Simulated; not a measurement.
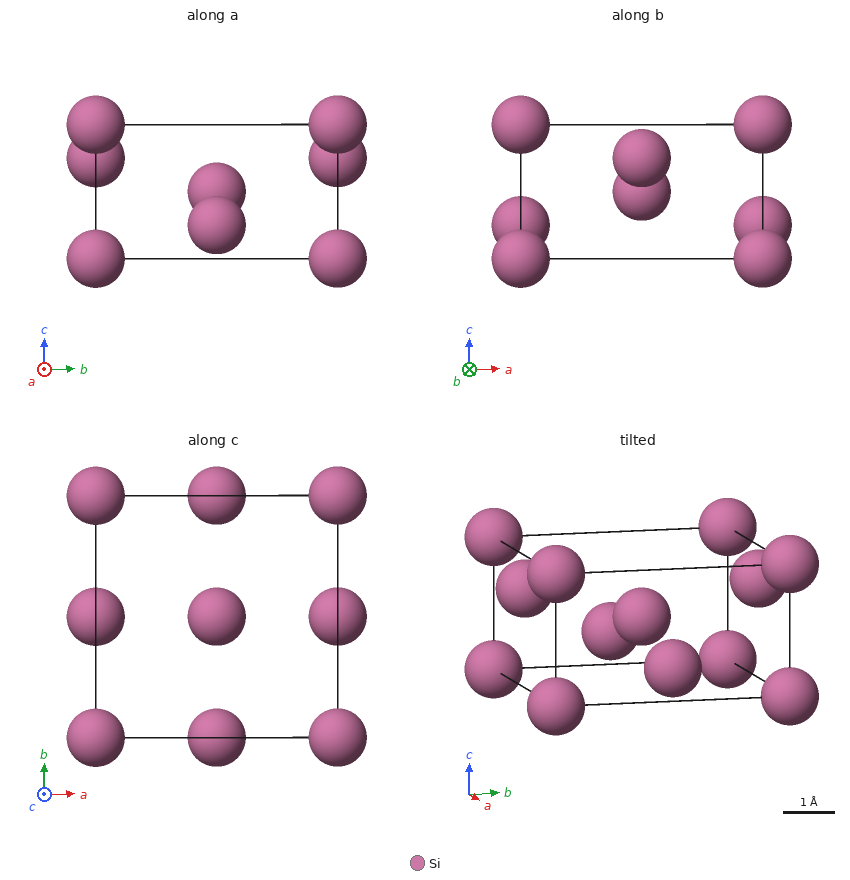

Shown here is a spheres-only view of the crystal, taken along the a axis, along the b axis, along the c axis and slightly off an axis. The drawn cell (a repeat of the simulation cell) is drawn as a box.

Lattice parameters: a = 4.826 Å, b = 4.826 Å, c = 2.673 Å, α = 89.95°, β = 89.95°, γ = 89.94°. Put a along x and b in the xy plane.

Express the structure as a POSCAR file.

```
Si
1.0
     4.826    0.000    0.000
     0.005    4.826    0.000
     0.002    0.002    2.673
Si
4
Direct
  0.0000 0.0000 0.0000
  0.0000 0.5000 0.2500
  0.5000 0.5000 0.5000
  0.5000 0.0000 0.7500
```

The initial geometry was a structure type filled with this element by a generator (whether the element takes this form wasn't checked). Earlier steps of the study may have refined or changed the cell and positions. A calculation with the program used it as input.

The run behind this (2 atoms in its input) needed 27 s (wall time) on 2 threads of Arm Neoverse N1. The host was shared with other jobs. The program was a development build.
